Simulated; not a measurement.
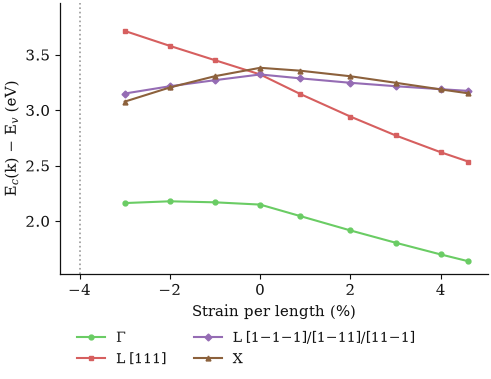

Lowest conduction level at each named k point, counted from the valence-band top at Γ. One run is left out (dotted line).

System: zincblende ZnS, space group F-43m, 2 atoms in the primitive cell, relaxed with r2SCAN; unstrained, cubic a = 5.388 Å. The cell is strained biaxially in the (111) plane; the length along [111] and the atoms are relaxed again with r2SCAN. Points keep the names of the unstrained cell; those that the strain makes unlike carry their directions on the cubic axes x, y, z. PBE, built-in PAW set, no spin polarisation, no spin-orbit coupling, 8×8×8 k mesh, 420 eV cutoff, Fermi-Dirac smearing of 0.02 eV.

| strain | Γ (eV) | L [111] (eV) | L [1−1−1]/[1−11]/[11−1] (eV) | X (eV) |
| --- | --- | --- | --- | --- |
| −3 % | 2.16 | 3.71 | 3.15 | 3.08 |
| −2 % | 2.18 | 3.58 | 3.22 | 3.20 |
| −1 % | 2.17 | 3.45 | 3.27 | 3.31 |
| 0 % | 2.15 | 3.32 | 3.32 | 3.38 |
| +0.88 % | 2.04 | 3.15 | 3.29 | 3.36 |
| +2 % | 1.91 | 2.94 | 3.25 | 3.31 |
| +3 % | 1.80 | 2.77 | 3.22 | 3.25 |
| +4 % | 1.70 | 2.62 | 3.19 | 3.19 |
| +4.61 % | 1.64 | 2.54 | 3.17 | 3.15 |

Estimate the values at −4 %.

Fits through the other points give 2.16 eV at Γ, 3.86 eV at L [111], 3.08 eV at L [1−1−1]/[1−11]/[11−1] and 2.94 eV at X (parabolas). The run itself gives 2.12, 3.85, 3.07 and 2.93 eV, within 0.04 eV of the estimates.

How does the strain split the L points of the conduction band?

Unstrained, the L points are equivalent. At +4.61 % the lowest conduction level is 2.54 eV at L [111] and 3.17 eV at L [1−1−1]/[1−11]/[11−1] above the valence top, a splitting of 0.64 eV, or 138 meV for each 1 % of strain on average.

The strain splits the threefold valence top at Γ, and levels count from its highest part. LDA, GGA and most meta-GGA functionals understate gaps.

Time and hardware: 10 timed runs behind this (PBE single point; inputs of 2 atoms) took 0.29 to 2.3 s of wall time each (median 1.5 s), on 2 to 4 threads of AMD EPYC 7R13 (Zen 3) or AMD EPYC 9R45 (Zen 5), where recorded. Launch command of the longest: `dft run input.yaml --threads 4 --pin off --max-ram 3686MiB --backend cpu --events-out ev --progress --plain --runs-dir out`. Some hosts were shared, and the program was a development build.
